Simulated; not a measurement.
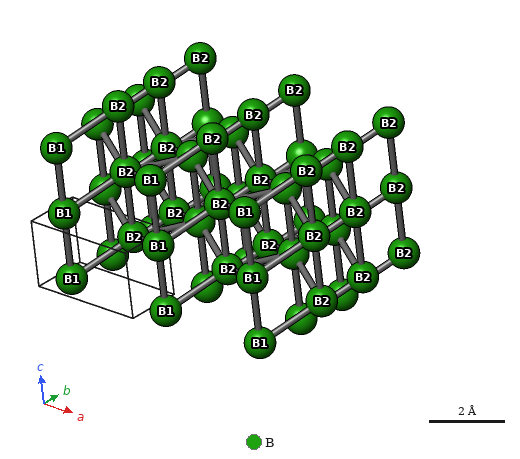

Solid B (built on the Bi_12 type) (coarse preliminary run), before the relaxation. Style: ball-and-stick. Shown: the cell of the calculation, repeated 3 × 3 × 3 with one cell outlined, slightly off an axis.

Case: Bi type (C2/m, No. 12).

Level of theory: DFT PBE, scalar-relativistic, plane waves, PAW.

Input
```yaml
crystal:
  lattice:
    - [2.0274758423, -1.85678351, 0.0]
    - [2.0274758423, 1.85678351, 0.0]
    - [-0.6994569236, 0.0, 1.8795785448]
  atoms:
    - { symbol: B, position: [0.2518, 0.2518, 0.149] }
    - { symbol: B, position: [0.7482, 0.7482, 0.851] }
basis:
  ecutwfc: 420
kpoints:
  mp_grid: { grid: [6, 6, 8] }
hamiltonian:
  xc: pbe
scf:
  occupations: { method: gaussian, width: 0.1 }
  lower_state_search: "off"
output:
  forces: true
  stress: true
  eigenvalues: true
relax:
  adjacent_minimum: "off"
  f_tol: 0.04
  max_steps: 70
  cell: { stress_tol: 0.4 }
```

What does the optimiser find from here?

The largest moves relative to the cell, 0.35 Å, are those of B1 and B2. B1 goes along [2 2 3]. The drawn cell changes as follows: a = b 2.749 → 2.904 Å (+5.6 %), c 2.006 → 1.660 Å (−17.2 %), α 104.9° → 90.0°, β 104.9° → 90.0°, γ 85.0° → 73.8°; the volume changes by −5.0 %. Near-neighbour distances that change, for instance: B1–B2 1.917 → 3.066 Å, B1–B2 (another image) 2.291 → 1.885 Å, B1–B1 2.006 → 1.660 Å, B1–B2 (another image) 2.333 → 2.031 Å. Bond angles that change, for instance: B2–B1–B2 144.6° → 118.3°, B2–B1–B2 96.5° → 117.3°, B1–B1–B2 72.3° → 65.9°. The space group (tolerance 0.01 Å) goes from C2/m (No. 12) to Cmcm (No. 63). Over 16 accepted moves (18 points after the start) the energy falls by 671 meV per atom. The largest force component goes from 0.63 to 0.0012 eV/Å. The pressure goes from −16.35 to 0.08 GPa. The SCF was repeated twice at an unchanged geometry on a basis and grid sized afresh for the cell, which shifted the energy by 19.6 meV per atom at most.

History of the run:

```
step  E − E(0), meV/atom  largest force component, eV/Å  pressure, GPa  volume, Å³/atom                      note
   0                0.00                         0.6294         -16.35            7.076                          
   1              -85.04                         0.6852         -13.31            6.762                          
   2             -167.06                         0.7537          -8.27            6.460                          
   3             -256.60                         0.6305           0.21            6.172                          
   4             -319.42                         0.2836          11.06            6.002                          
   5             -384.18                         0.4472           9.68            6.193                          
   6             -477.83                         0.6515          13.71            6.325                          
   7             -542.69                         0.4657          14.84            6.519                          
   8             -591.12                         0.2993          -1.42            6.920                          
   9             -631.37                         0.1979           0.97            6.826                          
  10             -639.62                         0.2644           0.37            6.693                          
  11             -648.63                         0.0684          -1.95            6.744                          
  12             -649.60                         0.0532           1.41            6.591                          
  13             -650.10                         0.0154          -0.14            6.656                          
  14             -669.74                         0.0269           1.73            6.656  same geometry, new basis
  15             -670.96                         0.0604           0.48            6.706                          
  16             -671.07                         0.0016           0.33            6.713                          
  17             -671.07                         0.0015           0.04            6.720                          
  18             -671.23                         0.0012           0.08            6.720  same geometry, new basis
```

The structure at the end:

```
B
1.0
     2.27247   -1.74334    0.47732
     2.27247    1.74334    0.47732
    -0.34148    0.00000    1.62440
B
2
Cartesian
  1.3588 0.0000 0.7094
  2.8446 0.0000 1.8697
```

After the run, drawn alike:

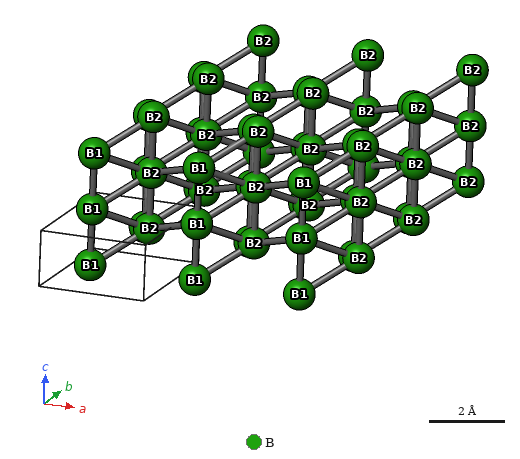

Limits of the set-up: the k-point mesh may be coarse for a cell with partly filled bands.

Timing: the PBE cell relaxation behind this (2 atoms in its input) took 10 s on one thread (processor not recorded). The program was a development build.
